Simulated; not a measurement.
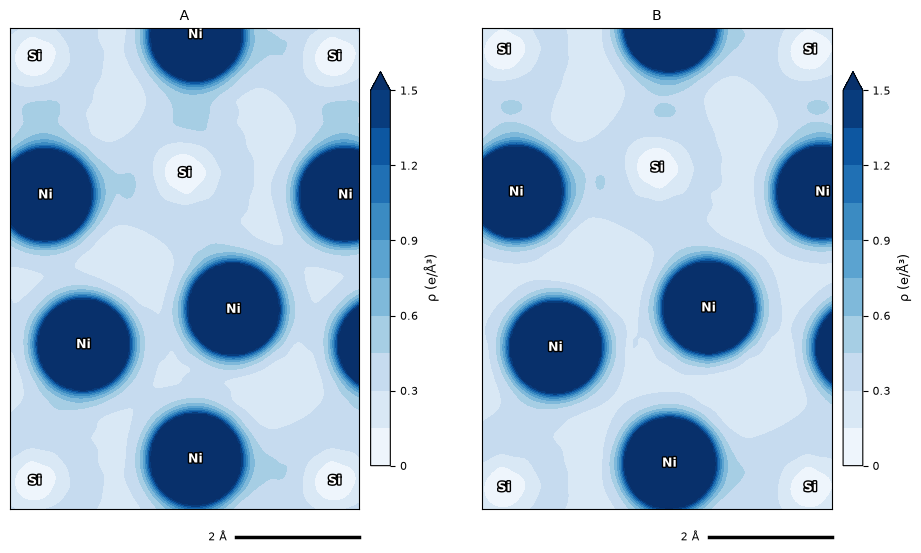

SiNi$_{2}$. The valence pseudo-density of two cells that differ in size and shape, on the (010) plane of each (indices in the axes of the calculation cell), at one length scale and on one colour scale: B has 11.0 Å³ an atom and A 10.3.

Method: DFT, PBE, plane-wave PAW, default files, scalar-relativistic.

In a PAW calculation such maps are meaningful between the atoms, not at the nuclei.

> What changes from the larger cell to the smaller?

From the larger cell to the smaller, one Si–Ni contact goes from 2.33 to 2.26 Å, and the density at its midpoint from 0.44 to 0.5 e/Å³; the pressure goes from 0.1 to 17 GPa.

Cost: of two timed runs behind this (inputs of 12 atoms), the shorter took 4.5 min of wall time and the longer 4.7 min, on 4 threads of Arm Neoverse V2. The hosts were shared, and the program was a development build.
